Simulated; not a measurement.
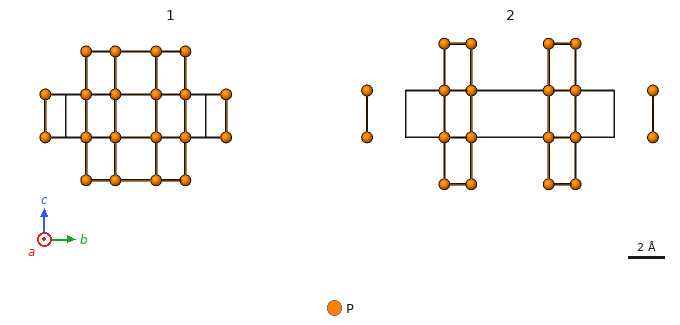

Two geometries of solid P (a generated structure, set up in Cmmm), drawn at one scale. One is the start of a relaxation, the other its converged end. Style: ball-and-stick. Shown: the conventional cell (2 times the calculation's cell), along the a axis. Lengths and directions refer to the drawn axes.

All numbers below come from DFT PBE, scalar-relativistic, plane waves, PAW. Settings: plane-wave cutoff 420 eV; k-point mesh 18 × 18 × 22; occupations gaussian; smearing width 0.1 eV; no spin polarisation; cell and atoms relaxed; force threshold 0.01 eV/Å; at most 80 steps.

Q: Which of the two is the end point?

A: Structure 2 is the relaxed one. The largest moves relative to the cell, 0.47 Å, are those of P atoms. The drawn cell changes as follows: a 3.533 → 3.248 Å (−8.1 %), b 7.890 → 11.747 Å (+48.9 %), c 2.421 → 2.640 Å (+9.1 %); the volume changes by +49.3 %. Among the contacts that change: P–P 2.298 → 4.356 Å, P–P 2.421 → 2.640 Å, P–P 2.415 → 2.223 Å. Near contacts open: P–P (2.30 → 4.36 Å). The space group stays Cmmm (No. 65). After 26 accepted moves (32 points after the start) the energy has fallen by 57.1 meV per atom. The largest force component goes from 0.17 to 0.00022 eV/Å. The pressure goes from 0.08 to 0.00 GPa. The line search rejected the trial steps at points 4, 10 of the run, counted from 0. The SCF was repeated 4 times at an unchanged geometry on a basis and grid sized afresh for the cell, which shifted the energy by 11.5 meV per atom at most. The run took 34 min on 1 thread of Intel(R) Xeon(R) Processor @ 2.50GHz (Skylake/Cascade Lake) (shared host), peak memory 0.87 GiB.
